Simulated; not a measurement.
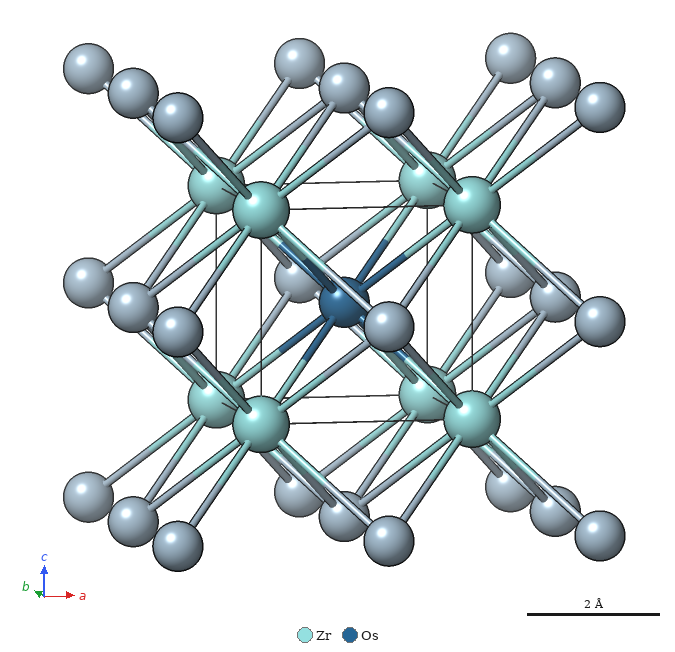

Ball-and-stick representation of a periodic structure, projected slightly off an axis. The frame is the conventional unit cell; atoms at its boundary are shown with their periodic copies. Periodic images bonded to atoms of the box are shown as well, in fainter colours.

ZrOs, caesium chloride (CsCl, B2) type, space group Pm-3m (No. 221), a = 3.281 Å, b = 3.281 Å, c = 3.281 Å, α = 90.00°, β = 90.00°, γ = 90.00°. The structure was taken from a structure type known for this compound. Earlier steps of the study may have refined or changed the cell and positions. The program was used for an electronic-structure calculation on it.

This one geometry was computed with an electronic-structure code (DFT, plane waves, PAW) at five levels of theory: r2SCAN, LDA, PBE with spin-orbit coupling, PBEsol and PBE.

Which level gives the highest pressure at this volume, and what does that say about its equilibrium volume?

Answer. Highest: PBE with spin-orbit coupling (0.2 GPa) and PBE (0.0 GPa), which points to the largest equilibrium volume. Lowest, with the smallest volume: LDA (-11.0 GPa). Levels within 0.5 GPa of each other can't be told apart.

How does the band gap change with the level of theory?

Answer. All levels give a metal.

Collect the results in a table.

Answer.
| level | cutoff (eV) | k-mesh of the run's cell | gap (eV) | pressure (GPa) |
| --- | --- | --- | --- | --- |
| r2SCAN | 500 | 10×10×10 | metal | -2.0 |
| LDA | 420 | 10×10×10 | metal | -11.0 |
| PBE with spin-orbit coupling | 420 | 10×10×10 | metal | 0.2 |
| PBEsol | 420 | 10×10×10 | metal | -6.8 |
| PBE | 420 | 10×10×10 | metal | 0.0 |

Gaps are taken on the k-mesh, the band path or extra points of each run.

Wall times with 2 atoms in the input: PBE single point, 1.7 s; LDA single point, 1.8 s; PBEsol single point, 2 s; r2SCAN single point, 3.9 s; PBE single point with spin-orbit coupling, 13 s. They ran on 2 threads of Arm Neoverse V1. Launch command: `dft run input.yaml --threads 2 --pin off --max-ram 2662MiB --backend cpu --events-out ev --progress --plain --runs-dir out`. This isn't a like-for-like benchmark. The hosts were shared, so the times are rough. The program was a development build.
